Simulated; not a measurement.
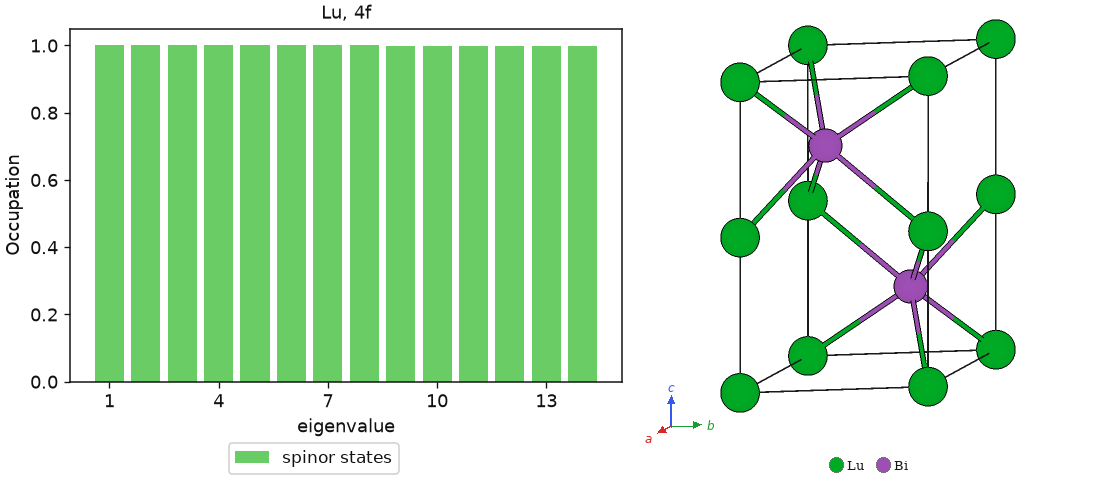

Eigenvalues of the local occupation matrix of the f shell (Löwdin-orthogonalised atomic projectors). The structure is drawn too.

Structure: LuBi, space group P6_3/mmc, 4 atoms in the cell, NiAs type.

Level of theory: DFT PBE, spin-orbit coupling, plane waves, PAW, 8×8×6 k mesh, Gaussian smearing of 0.05 eV.

Question: How many states of the shell are filled, counting eigenvalues over 0.6?

Answer: Counting eigenvalues over 0.6 as filled, Lu has 14 filled f states (f¹⁴); the eigenvalues sum to 14.0.

The structure was built from a prototype or by substitution, so it need not be a known phase.

Run time: the PBE single point with spin-orbit coupling behind this (4 atoms in its input) took 97 s on 2 threads of Arm Neoverse V2, with a peak memory of 1.2 GiB. The host was shared, and the program was a development build.
